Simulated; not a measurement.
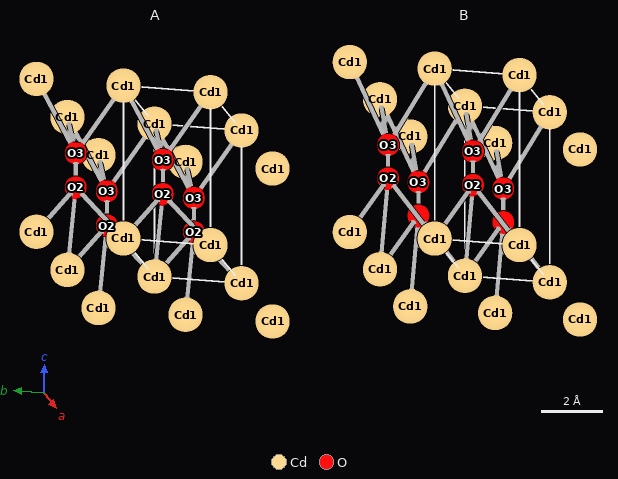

Two geometries of crystalline CdO₂ (built on the MoS2-187 type type), drawn at one scale. One is the start of a relaxation, the other its converged end. Style: ball-and-stick. Shown: the cell of the calculation, repeated 2 × 2 × 1 with one cell outlined, from a free direction.

Level of theory: DFT, r2SCAN+rVV10, plane waves, PAW. (plane-wave cutoff 500 eV; k-point mesh 12 × 12 × 4; occupations fermi dirac; smearing width 0.03 eV; no spin polarisation; cell and atoms relaxed; force threshold 0.01 eV/Å; at most 120 steps)

Q: Which geometry has the lower energy?

A: Structure A is the relaxed one. The energy falls by 8.9 meV per atom in 9 accepted moves (11 points after the start). The largest force component goes from 0.13 to 0.0046 eV/Å. The pressure goes from −0.42 to 0.00 GPa. The line search rejected the trial step at point 7 of the run, counted from 0. At 1 point the geometry stayed and the basis and grid were re-selected for the new cell (energy shift of 0.5 meV per atom at most each time). The largest moves relative to the cell, 0.076 Å, are those of O2 and O3. O2 goes along −c. Cd stays in place. The volume changes by −5.4 %, with a = b 2.821 → 2.894 Å (+2.6 %), c 6.287 → 5.653 Å (−10.1 %). Near-neighbour distances that change, for instance: Cd1–O2 3.005 → 2.758 Å, Cd1–Cd1 2.821 → 2.894 Å, O2–O3 1.236 → 1.263 Å. The space group stays P-6m2 (No. 187).

Cost: the r2SCAN+rVV10 relaxation behind this (3 atoms in its input) needed 49 s of wall time on 2 threads of AMD EPYC 7R13 (Zen 3), with a peak memory of 0.75 GiB. Launch command: `dft run input.yaml --threads 2 --pin off --max-ram 20275MiB --backend cpu --events-out ev --progress --plain --runs-dir out`. The host was shared with other jobs. The program was a development build.
